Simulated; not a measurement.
System: zincblende MgO, space group F-43m (No. 216), 2 atoms in the primitive cell; at the first point, cubic a = 4.518 Å, relaxed at zero pressure beforehand. The cell is squeezed uniformly and kept in this structure, whether or not it stays the stable one. LDA, all-electron LAPW, no spin polarisation, no spin-orbit coupling, 16×16×16 k mesh, Fermi-Dirac smearing of 0.05 eV.

Q: How will the gap change from 0.2 GPa to 260 GPa?

A: The gap grows from 3.73 eV at 0.2 GPa to 7.26 eV at 260 GPa.

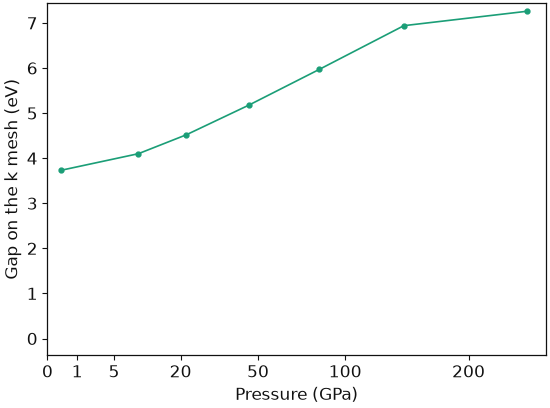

Smallest gap on the k mesh (the pressure axis goes as the square root).

| pressure | gap (eV) | V/V0 |
| --- | --- | --- |
| 0.2 GPa | 3.73 | 1.00 |
| 9 GPa | 4.10 | 0.94 |
| 22 GPa | 4.52 | 0.88 |
| 46 GPa | 5.18 | 0.80 |
| 83 GPa | 5.97 | 0.72 |
| 143 GPa | 6.94 | 0.64 |
| 260 GPa | 7.26 | 0.55 |

LDA, GGA and most meta-GGA functionals understate gaps. The usual form of MgO is rocksalt.

Time and hardware: 7 timed runs behind this (inputs of 2 atoms) took 29 to 35 s of wall time each (median 32 s), on one thread of Arm Neoverse V1. The hosts were shared, so the times are rough. The program was a development build.
